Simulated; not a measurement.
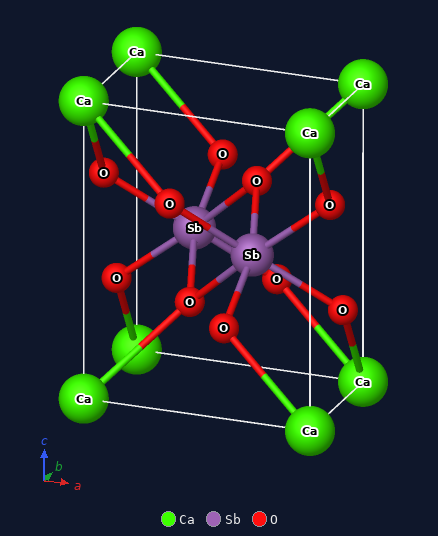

View slightly off an axis, drawn as a ball-and-stick model. The frame is the conventional unit cell; atoms at its boundary are shown with their periodic copies. Cell: a = 5.22 Å, b = 5.22 Å, c = 5.32 Å, α = 90.00°, β = 90.00°, γ = 120.00°.

Shown is a generated cell, made by putting these elements into a known structure type (the compound may or may not exist in this form), as it stood before any relaxation. It went into a calculation with the program.

Question: What can be read from this drawing?

Answer: The compound is CaSb2O6. The symmetry is that of P-31m (No. 162), on a primitive hexagonal lattice. It has 9 atoms to the cell (1 Ca, 2 Sb, 6 O). The Ca atoms are each bonded to six O in a distorted octahedral arrangement at about 2.6 Å. Around each Sb lie six O in a distorted octahedral arrangement at about 1.9 Å. Each O has two Sb and one Ca (about 1.9 Å to Sb, 2.6 Å to Ca). Not all metal-metal contacts are counted. With all bonds counted the structure is a three-dimensional framework. Leaving out the bonds to Ca, what remains is SbO3 layers parallel to (001).

Run with DFT, PAW plane waves, r2SCAN and these settings: E_cut = 500 eV, k-points about 0.24 Å⁻¹ apart, Fermi-Dirac smearing of 0.1 eV, no spin polarisation.

Question: Metal or not?

Answer: An insulator at this level, with a gap of 4.12 eV on the k-mesh.

Question: How charged are the atoms, by the Bader scheme?

Answer: Ca +1.72 e; Sb +3.17 e; O -1.34 e.

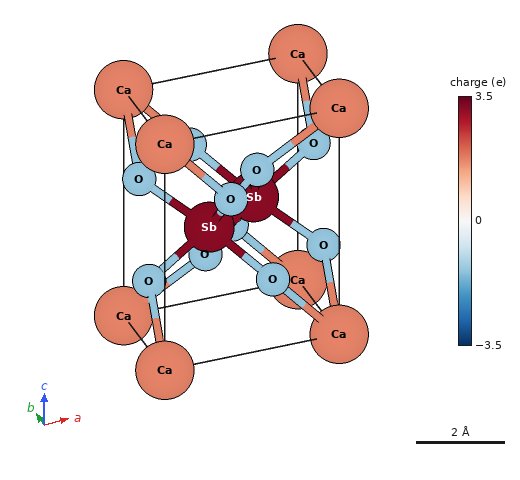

The atoms coloured by those charges. The run's cell of 9 atoms is drawn, so axes and origin can differ from the first picture.

Question: Does the calculation find this structure at rest?

Answer: No. The largest force is 2.39 eV/Å, on O. The pressure is 8.2 GPa, so the cell would expand.

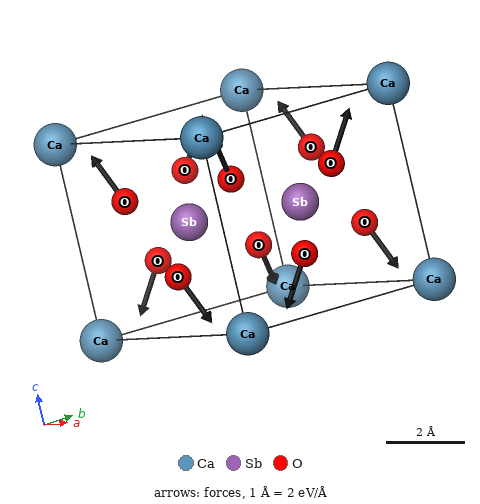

The forces as arrows. The run's cell of 9 atoms is drawn, so axes and origin can differ from the first picture.

Timing: the run behind this (9 atoms in its input) took 93 s (wall time) on one thread (processor not recorded). The program was a development build.
